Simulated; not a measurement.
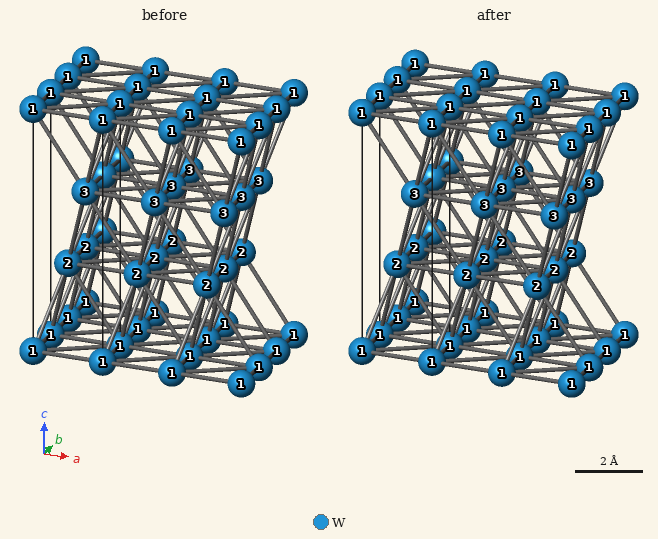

The structure of crystalline W (a generated structure, set up in R-3m) before (left) and after (right) a relaxation, at one scale.

The picture is a ball-and-stick view of the cell of the calculation, repeated 3 × 3 × 1 with one cell outlined, seen slightly off an axis.

Case: stacking ABC.

Level of theory: DFT PBE, scalar-relativistic, plane waves, PAW. Set-up: plane-wave cutoff 420 eV; k-point mesh 18 × 18 × 6; occupations gaussian; smearing width 0.1 eV; no spin polarisation; cell and atoms relaxed; force threshold 0.01 eV/Å; at most 45 steps.

Summarise the run.

After 3 accepted moves (5 points after the start) the energy has fallen by 12.1 meV per cell of the calculation. All forces vanish by symmetry, so only the cell relaxes. Pressure: 0.09 GPa at the start and 0.00 GPa at the end. The line search rejected the trial step at point 1 of the run, counted from 0. The SCF was repeated once at an unchanged geometry on a basis and grid sized afresh for the cell, which shifted the energy by less than 0.05 meV per cell of the calculation at most. No atom moves by more than 0.005 Å relative to the cell. The volume changes by −0.2 %, with a = b 2.777 → 2.795 Å (+0.6 %), c 7.427 → 7.316 Å (−1.5 %). Among the contacts that change: W1–W2 2.949 → 2.924 Å, W1–W1 2.777 → 2.795 Å. The space group stays R-3m (No. 166).

Timing: the PBE cell relaxation behind this (3 atoms in its input) took 3 min (wall time) on one thread of AMD EPYC (Zen 3), with a peak memory of 0.5 GiB. Command: `dft run input.yaml --threads 1 --pin off --max-ram 2560MiB --backend cpu --events-out ev --progress --plain --runs-dir out`. The host was shared, and the program was a development build.
